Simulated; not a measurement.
Cell and atoms:

```yaml
crystal:
  lattice:
    - [2.92562, 0.00000, 0.00000]
    - [0.00000, 2.92562, 0.00000]
    - [0.00000, 0.00000, 2.92562]
  atoms:
    - { symbol: V, position: [0.00000, 0.00000, 0.00000] }
    - { symbol: V, position: [0.50000, 0.50000, 0.50000] }
```

Describe what this structure looks like.

The element is vanadium. It belongs to space group Im-3m (No. 229) and has a body-centred cubic lattice. The prototype is body-centred cubic (W type). The cell holds two atoms. The coordination shell of V holds eight V in a cubic arrangement at 2.53 Å. Some metal-metal contacts may not be counted. The bonds build a three-dimensional framework.

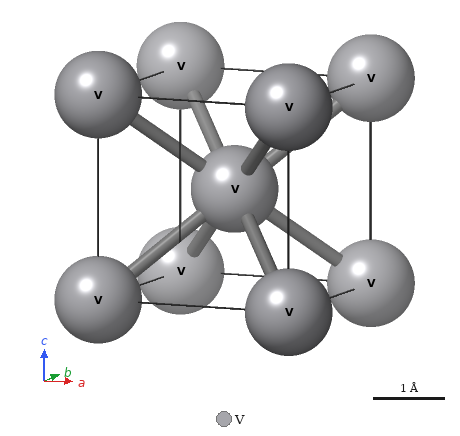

This ball-and-stick model is shown slightly off an axis. The wireframe shows the conventional unit cell. Colours: vanadium grey.

It derives from the standard structure of this element. Earlier steps of the study may have refined or changed the cell and positions. It went into a calculation with the program.

The LDA single point behind this (2 atoms in its input) took 5.2 s of wall time on 4 threads (processor not recorded). The program was a development build.
